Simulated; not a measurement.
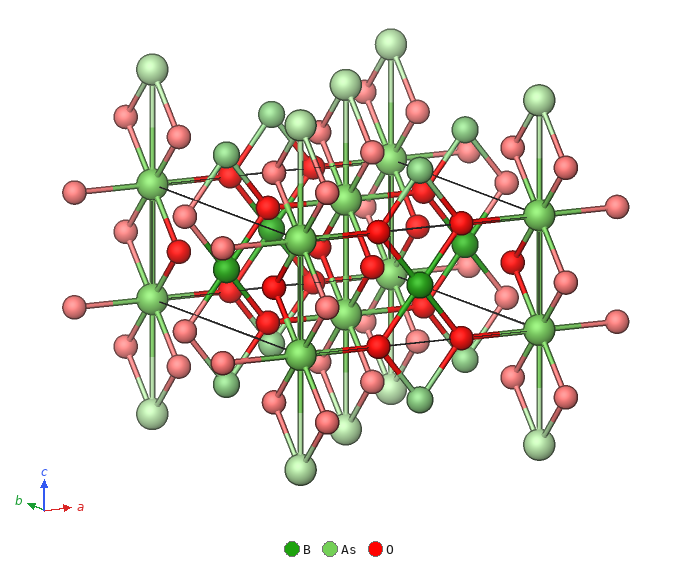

The image is a ball-and-stick drawing of a crystal, viewed from a general direction. The box is the conventional unit cell; atoms on or close to its faces, edges and corners are drawn wherever they repeat. Outside the box, the atoms bonded to those within are drawn, in fainter colours.

BAsO₄, space group Cmmm (No. 65), a = 5.83 Å, b = 6.86 Å, c = 2.53 Å, α = 90.00°, β = 90.00°, γ = 90.00°.

All computed values are from DFT, r2SCAN+rVV10, plane waves, PAW. Settings: plane-wave cutoff 500 eV, k-points about 0.24 Å⁻¹ apart, Fermi-Dirac smearing of 0.03 eV, no spin polarisation.

What does the calculation say: metal or gapped?

An insulator at this level, with a gap of 3.90 eV, direct.

Give the pressure and its sign.

The computed pressure is 0.0 GPa, close to zero.

Origin of the cell: a structure type filled with these elements by a generator (whether the compound takes this form wasn't checked). Earlier steps of the study may have refined or changed the cell and positions. An electronic-structure calculation with the program was run on it.

The r2SCAN+rVV10 single point behind this (6 atoms in its input) needed 28 s of wall time on 2 threads of Intel Xeon at 2.5 GHz (Skylake/Cascade Lake), with a peak memory of 0.63 GiB. The host was shared, and the program was a development build.
